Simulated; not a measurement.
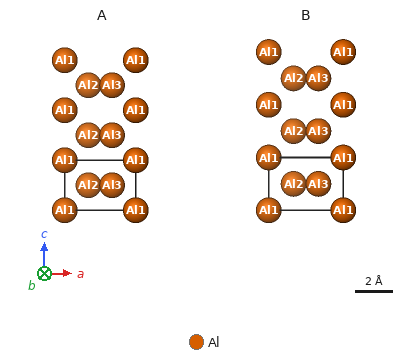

Two geometries of solid Al (built on the omega_191 type) (coarse preliminary run), drawn at one scale. One is the start of a relaxation, the other its converged end. The picture is a spheres-only view of the cell of the calculation, repeated 1 × 1 × 3 with one cell outlined, seen along the b axis.

The calculation used DFT r2SCAN, scalar-relativistic, plane waves, PAW. (plane-wave cutoff 500 eV; k-point mesh 6 × 6 × 6; occupations gaussian; smearing width 0.1 eV; no spin polarisation; cell and atoms relaxed; force threshold 0.04 eV/Å; at most 70 steps)

Which geometry has the lower energy?

Structure A is the relaxed one. Case: omega type (P6/mmm, No. 191). The atoms keep their places relative to the cell (all moves are under 0.005 Å). The volume changes by −13.8 %, with a = b 4.764 → 4.543 Å (−4.6 %), c 2.921 → 2.769 Å (−5.2 %). Among the contacts that change: Al1–Al1 2.921 → 2.769 Å, Al2–Al3 2.751 → 2.623 Å. The space group stays P6/mmm (No. 191). The energy falls by 0.254 eV per cell of the calculation in 2 accepted moves (4 points after the start). All forces vanish by symmetry, so only the cell relaxes. The pressure goes from −8.92 to −0.01 GPa. The line search rejected the trial step at point 2 of the run, counted from 0. The SCF was repeated once at an unchanged geometry on a basis and grid sized afresh for the cell, which shifted the energy by 0.3 meV per cell of the calculation at most. The run took of the order of 14 core-seconds on a shared host.
